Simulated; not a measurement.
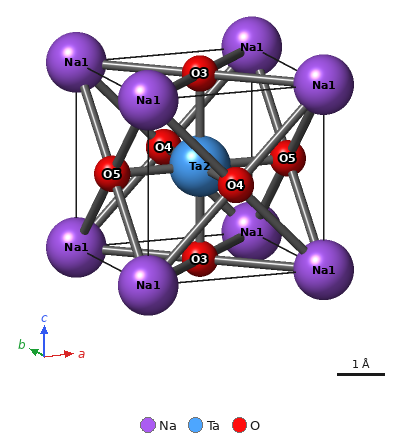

**Figure 1.** The input geometry (ball-and-stick view of the cell of the calculation, seen slightly off an axis; atoms are numbered from 1 in the order of the input).

# Run report: NaTaO₃, single-point calculation

System: NaTaO₃ (5 atoms in the cell).
Method: DFT PBE, scalar-relativistic, plane waves, PAW, no spin polarisation.

Figures and captions count atoms from 1; the log counts them from 0 in places.

Input
```yaml
crystal:
  lattice:
    - [4.08, 0.0, 0.0]
    - [0.0, 4.08, 0.0]
    - [0.0, 0.0, 4.08]
  atoms:
    - { symbol: Na, position: [0.0, 0.0, 0.0] }
    - { symbol: Ta, position: [0.5, 0.5, 0.5] }
    - { symbol: O, position: [0.5, 0.5, 0.0] }
    - { symbol: O, position: [0.5, 0.0, 0.5] }
    - { symbol: O, position: [0.0, 0.5, 0.5] }
basis:
  ecutwfc: 420
kpoints:
  mp_grid: { grid: [4, 4, 4] }
hamiltonian:
  xc: pbe
scf:
  occupations: { method: gaussian, width: 0.05 }
output:
  forces: true
  stress: true
  eigenvalues: true
```

Run on 1 thread of Arm Neoverse N1, 98 GiB of memory available, shared host.

Launch command:
```bash
dft run input.yaml --threads 1 --pin off --max-ram 1228MiB --backend cpu --events-out ev --progress --plain --runs-dir out
```

The program's output
```
Engine: dft, aarch64-unknown-linux-gnu
Pseudopotentials: kind: paw
Pseudopotential: Na, paw, valence charge 9, recommended cutoff 420 eV (normal), Na.paw
Pseudopotential: Ta, paw, valence charge 13, recommended cutoff 420 eV (normal), Ta.paw
Pseudopotential: O, paw, valence charge 6, recommended cutoff 420 eV (normal), O.paw
Functional definition: PBE
  parameter kappa = 0.804
  parameter beta = 0.06672455060314922
  exchange = pbe_x(kappa = kappa, mu = beta*pi^2/3)
  correlation = pbe_c(beta = beta)
Crystal: 5 atoms, lattice volume = 67.917 Å³
Basis set: ecut = 420 eV, 1357 PW (Γ), exchange–correlation on 60×60×60 points (8 copies of the dense FFT grid, shifted against one another)
Bands: 25, of which v1, the nominal top of the filled ones, is band 20 counted from 1 (19 counted from 0)
Symmetry: 48 space group operations
Space group: Pm-3m (ITA 221), of the structure as read, at distance tolerance 4.1e-5 Å
k-points: 10 of 64
Non-local potential: Na, projectors of the file, l = 0: 3, l = 1: 2, l = 2: 1
Non-local potential: Ta, projectors of the file, l = 0: 3, l = 1: 2, l = 2: 2, l = 3: 1
Non-local potential: O, projectors of the file, l = 0: 2, l = 1: 2, l = 2: 1
PAW form: soft (Blöchl's): semilocal exchange-correlation on the pseudo side does not see the compensation charge
PAW one-centre angular grid: Na, 110 points (default); XC on 64 Gauss nodes
PAW one-centre angular grid: Ta, 590 points (default); XC on 64 Gauss nodes
PAW one-centre angular grid: O, 110 points (default); XC on 64 Gauss nodes
Initial density: superposition of atomic densities (neutral atoms: chi_scale 0, normalization atom), corrected by the library's trained network
Initial wavefunctions: pseudopotential atomic-orbital guess
Functional: x = pbe(κ = 0.804, μ = 0.2195149727645171), c = pbe(β = 0.06672455060314922)
SCF iter   1: F=—  HF=-13126.499082 eV  |F-HF|=—  |Δ(HF+E_count)|=         —  Δρ=1.15e-3  dr2=1.08e-3  ethr=1.77e-3  ⟨swp⟩=5.9  Hψ=1124  notcnv=0
preconditioner: auto → Resta (q_TF=auto, 2.498 Å⁻¹)  ε∞=3.8  [insulator: Δε(μ)=2.134 eV  Ē_g=14.673 eV  σ=0.050 eV  W_gap=1.00  n_scr=18 (ndim 8)  ℏωp=24.7 eV  f_vac=0.061  D(μ)=0.00/eV (n_scr^D=0)  ε∞_Penn≈3.8]
SCF iter   2: F=—  HF=-13126.499224 eV  |F-HF|=—  |Δ(HF+E_count)|=   1.42e-4  Δρ=6.06e-4  dr2=2.27e-4  ethr=2.70e-6  ⟨swp⟩=2.1  Hψ=521  notcnv=0  defer=1
SCF iter   3: F=—  HF=-13126.499342 eV  |F-HF|=—  |Δ(HF+E_count)|=   1.18e-4  Δρ=2.80e-4  dr2=6.34e-5  ethr=5.68e-7  ⟨swp⟩=2.0  Hψ=336  notcnv=0  defer=1
SCF iter   4: F=—  HF=-13126.499440 eV  |F-HF|=—  |Δ(HF+E_count)|=   9.77e-5  Δρ=8.01e-5  dr2=7.28e-6  ethr=1.59e-7  ⟨swp⟩=2.8  Hψ=449  notcnv=0  defer=1
SCF iter   5: F=—  HF=-13126.499438 eV  |F-HF|=—  |Δ(HF+E_count)|=   2.02e-6  Δρ=2.63e-5  dr2=3.17e-7  ethr=1.82e-8  ⟨swp⟩=2.1  Hψ=377  notcnv=0  defer=1
SCF iter   6: F=-13126.499438 eV  HF=-13126.499438 eV  |F-HF|=3.26e-8  |Δ(HF+E_count)|=   5.82e-8  Δρ=7.58e-6  dr2=1.71e-8  ethr=2.50e-10  ⟨swp⟩=7.2  Hψ=969  notcnv=0
SCF 1 converged in 6 iterations: F = -13126.499438 eV  dr2 = 1.71e-8
  greatest PAW one-centre occupation: 0.999 electrons in one spin orbital (limit 2), on the Ta atom at site 1 (counted from 0), in its partial waves of l = 0
SCF converged after 6 iterations
Free energy (F): -13126.499438 eV
Harris-Foulkes:  -13126.499438 eV  (|F-HF|=3.26e-8)
Internal energy: -13126.499438 eV  (E = F + TS)
E sigma→0 (E₀):  -13126.499438 eV
Fermi energy:    7.515188 eV
--- Per-component energies (eV) ---
  E_band       = -459.583791
  E_kinetic    = 1001.644154
  E_local      = -3123.756124  (includes V_loc(G=0)·N_el)
  E_nonlocal   = 271.184709
  E_hartree    = 1091.640280
  E_xc         = -476.573872
  E_vxc        = -533.491295  (∫ρ·V_xc dr)
  E_paw        = -9132.719656  (= ΣΔE_a)
  E_vpaw       = -258.449908  (= ΣTr[D̂ρ^β])
  E_aug_tail   = 0.007512  (compensation charges beyond the density's cutoff)
  E_ewald      = -2757.926441
  E_smearing   = -0.000000  (= −TS)
  E_closure    = 0.000000  (closes the sum)
  Σ components = -13126.499438   (vs F -13126.499438, Δ=0.00e0)
--- Forces (eV/Å), atoms counted from 1 ---
  atom   1  Na    -0.00000000     0.00000000    -0.00000000
  atom   2  Ta     0.00000000     0.00000000     0.00000000
  atom   3  O      0.00000000    -0.00000000     0.00000000
  atom   4  O     -0.00000000    -0.00000000    -0.00000000
  atom   5  O      0.00000000    -0.00000000    -0.00000000
  max |Σ_I F_I| component: 1.57e-29 eV/Å
--- Stress (GPa, compression-positive) ---
      -12.562357      -0.000000       0.000000
        0.000000     -12.562357      -0.000000
        0.000000       0.000000     -12.562357
  P = ⅓ Tr σ = -12.5624 GPa (-125.624 kbar)
--- Band table (eV; the first three rows and the last of 10) ---
  k-point 0: bands = ["-61.5153", "-43.6834", "-27.9321", "-27.9321", "-27.9321", "-15.5918", "-15.5918", "-15.5918", "-10.8957", "-10.1717", "-10.1717", "3.8338", "3.8338", "3.8338", "5.5278", "5.5278", "5.5278", "5.7106", "5.7106", "5.7106", "8.5693", "8.5693", "8.5693", "10.8419", "12.4640"]
  k-point 1: bands = ["-61.5151", "-43.6833", "-27.9633", "-27.9308", "-27.9308", "-15.5991", "-15.5914", "-15.5914", "-10.7236", "-10.1637", "-9.8904", "2.5982", "3.8603", "3.8603", "4.6601", "4.7978", "4.7978", "5.3752", "5.6575", "5.6575", "8.6074", "9.8835", "9.8835", "11.7749", "12.4790"]
  k-point 2: bands = ["-61.5150", "-43.6832", "-27.9942", "-27.9296", "-27.9296", "-15.6064", "-15.5911", "-15.5911", "-10.6227", "-10.1556", "-9.4777", "1.2297", "3.9370", "3.9370", "4.2181", "4.2252", "4.2252", "5.2302", "5.6587", "5.6587", "8.6461", "11.0300", "11.0300", "12.4922", "13.3508"]
  k-point 9: bands = ["-61.5145", "-43.6829", "-27.9890", "-27.9890", "-27.9890", "-15.5984", "-15.5984", "-15.5984", "-9.4302", "-9.4302", "-9.4302", "1.0899", "1.3457", "1.3457", "2.2945", "2.2945", "2.2945", "6.4611", "6.4611", "6.4611", "12.3098", "12.3098", "12.3098", "13.6425", "17.5535"]
```

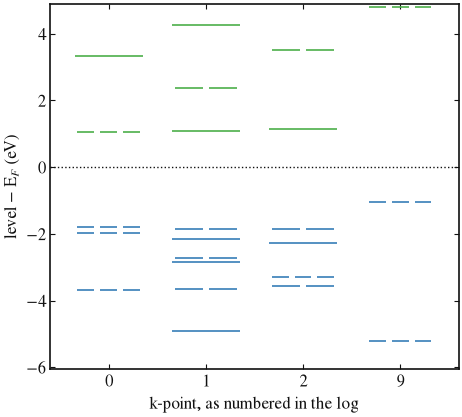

**Figure 2.** Kohn–Sham levels near the Fermi level (dotted) at the few k-points that the log prints; levels within 0.02 eV of each other stand side by side. Among these points the highest filled and lowest empty levels are 2.11 eV apart, which is the gap on the mesh.

Results in brief

| quantity | value |
| --- | --- |
| outcome | converged |
| space group (tolerance 0.01 Å) | Pm-3m (221) |
| electrons treated | 40 |
| free energy | −13126.4994 eV |
| Fermi energy | 7.515 eV |
| gap on the k-point mesh | 2.11 eV |
| pressure | −12.56 GPa |
| largest force (length of the vector) | under 0.001 eV/Å |
| wall time | 2.3 s |
| peak memory | 0.3 GiB |

Notes

Spin–orbit coupling is left out, which matters for Ta. The cell is under a tension of 12.6 GPa at this level, so it is not at its equilibrium volume.
